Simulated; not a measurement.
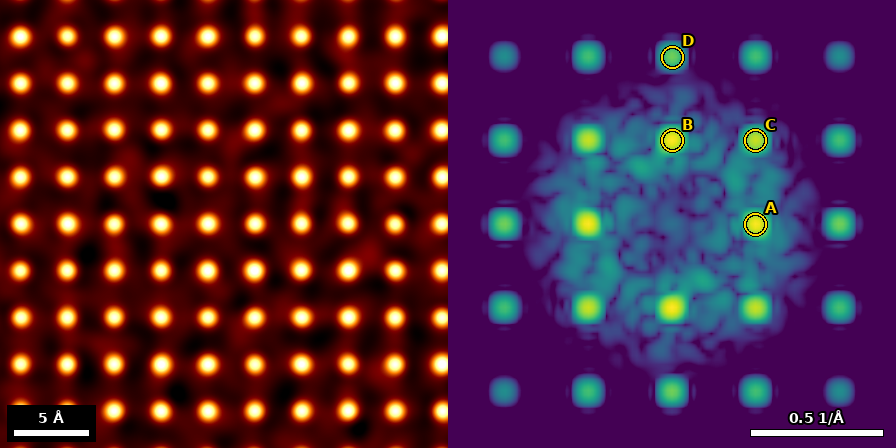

Z-contrast image of a crystal. The image is simulated as a sum over atoms of Z^1.7, blurred by a 1.04 Å probe (no channelling). The probe carries 15 % of its weight in a tail 2.5 times as wide. The speckle of an amorphous layer was added.

The right panel is the modulus of the image's Fourier transform on a logarithmic scale.

### Which lattice spacings do the marked spots stand for, and what angle do A and B enclose?

A: 3.1 Å, B: 3.1 Å, C: 2.2 Å, D: 1.6 Å; A and B enclose about 90°.

The crystal is ZrB₂ (P4/mmm, No. 123) along [001]; the spots are (-1 0 0), (0 -1 0), (-1 -1 0) and (0 -2 0). Structure: the end point of a relaxation with the program, DFT PBE, scalar-relativistic, plane waves, PAW; the starting structure was generated, so it need not be a known form of this composition.

The PBE cell relaxation behind this (3 atoms in its input) needed 69 s (wall time) on one thread (processor not recorded). The program was a development build.
